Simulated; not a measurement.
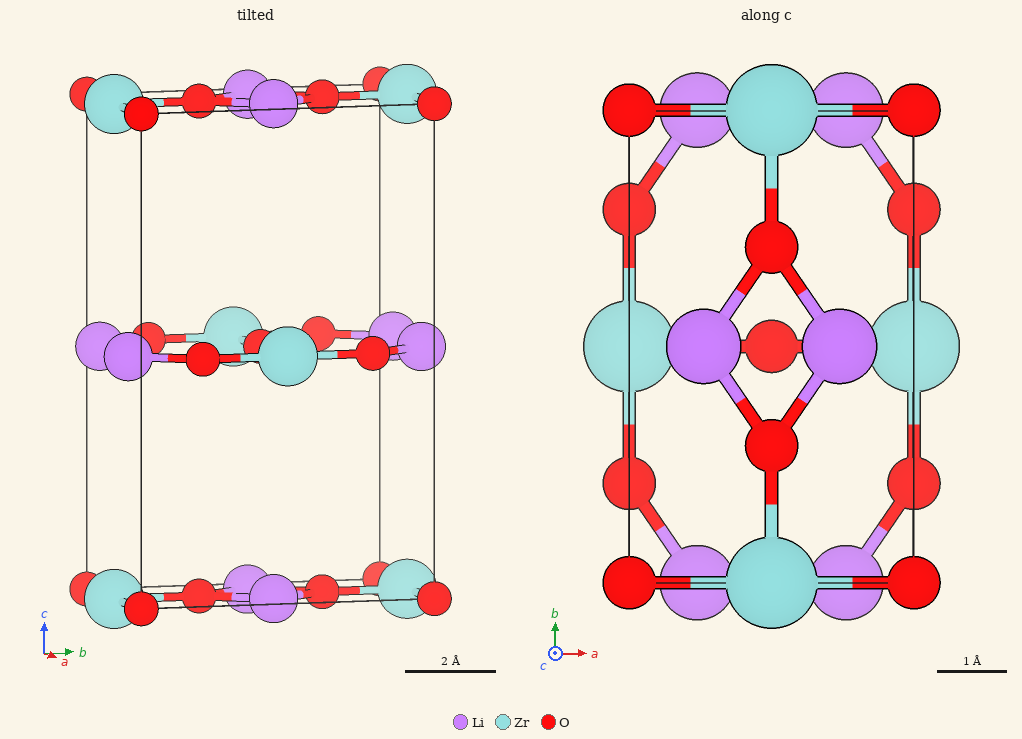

View slightly off an axis and along the c axis, drawn as a ball-and-stick model. One conventional unit cell is outlined, and atoms on its boundary appear in each equivalent place. Cell: a = 4.15 Å, b = 6.89 Å, c = 11.18 Å, α = 90.00°, β = 90.00°, γ = 90.00°.

Origin of the cell: a random cell made by a generator, so it need not be a real form of the compound. Earlier steps of the study may have refined or changed the cell and positions. It was run through an electronic-structure code as a DFT input.

Give a description of the structure.

Answer. The structure is one of Li2ZrO3. The structure has Immm (No. 71) symmetry and a body-centred orthorhombic lattice. With Z = 2, the cell contains 4 Li, 2 Zr, 6 O. The coordination shell of Li holds two O in a bent arrangement at about 1.8 Å. Zr is linked to four O in a square planar arrangement at about 2.0 to 2.1 Å. O takes two kinds of site: 4h with two Li and one Zr (about 1.8 Å to Li, 2.0 Å to Zr); 2a with two Zr in a linear arrangement at about 2.1 Å. The contacts within bonding distance build Li2ZrO3 layers parallel to (001).

Results below were computed with DFT PBE, scalar-relativistic, plane waves, PAW; the settings were plane waves up to 420 eV, k-points about 0.22 Å⁻¹ apart, Gaussian smearing of 0.02 eV, no spin polarisation.

Does it come out as a metal, or with a gap?

Answer. A semiconductor at this level, with a gap of 1.07 eV, indirect.

Give the Bader charge of each element.

Answer. Li +0.87 e; Zr +2.54 e; O -1.48 to -1.32 e.

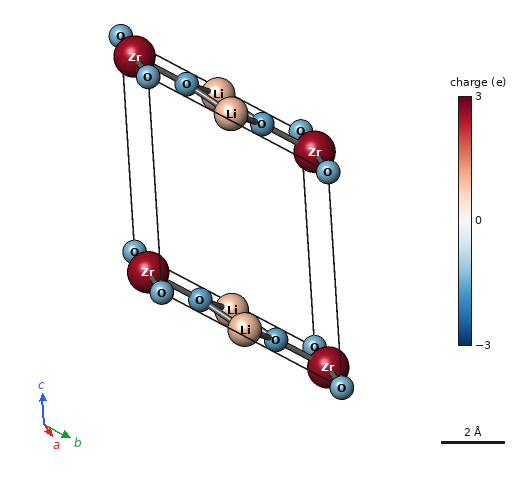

The atoms coloured by those charges. The run's cell of 6 atoms is drawn in a reduced setting, so axes and origin can differ from the first picture.

Has the structure come to rest?

Answer. Yes. The largest force is 0.01 eV/Å. The pressure is 0.0 GPa, close to zero.
